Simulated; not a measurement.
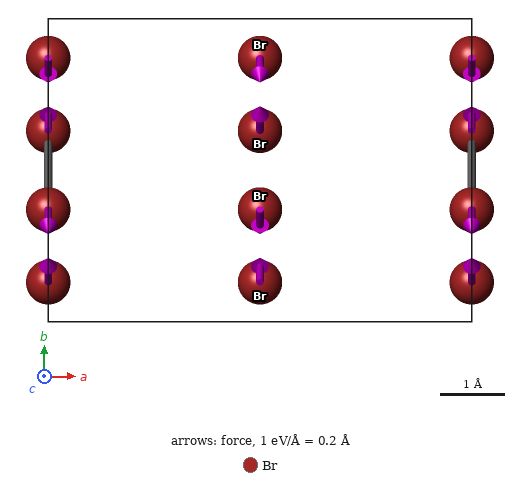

Starting geometry of crystalline Br (a generated structure, set up in Cmce) with the computed forces as purple arrows. The picture is a ball-and-stick view of the conventional cell (2 times the calculation's cell), seen along the c axis. Lengths and directions refer to the drawn axes.

The start is a swapped structure.

Computed with an electronic-structure code, DFT, PAW plane waves, PBE. Set-up: plane-wave cutoff 420 eV; k-point mesh 8 × 8 × 4; occupations cold; smearing width 0.0394 eV; no spin polarisation; cell and atoms relaxed; at most 60 steps.

> What follows when this structure is relaxed?

It isn't relaxed: the largest force vector, on Br atoms, is 3.46 eV/Å. The atoms end up moving mostly along the starting forces (cosine between the two patterns 0.96). The largest moves relative to the cell, 0.17 Å, are those of Br atoms. The drawn cell changes as follows: a 6.708 → 8.633 Å (+28.7 %), b 4.799 → 4.267 Å (−11.1 %), c 8.756 → 8.720 Å (−0.4 %); the volume changes by +14.0 %. Among the contacts that change: Br–Br 3.558 → 3.134 Å, Br–Br 2.150 → 2.391 Å. The space group stays Cmce (No. 64). Over 12 accepted moves (15 points after the start) the energy falls by 190 meV per atom. Largest force component: 2.9 eV/Å at the start, 0.0012 eV/Å at the end. Pressure: 6.00 GPa at the start and 0.00 GPa at the end. The line search rejected the trial step at point 13 of the run, counted from 0. At 2 points the geometry stayed and the basis and grid were re-selected for the new cell (energy shift of 1.7 meV per atom at most each time).

Cost: the run behind this (4 atoms in its input) took 86 s (wall time) on 2 threads of Arm Neoverse V2, with a peak memory of 0.48 GiB. The command was `dft run input.yaml --threads 2 --pin off --max-ram 3584MiB --backend cpu --events-out ev --progress --plain --runs-dir out`. The host was shared, so the time is rough. The program was a development build.
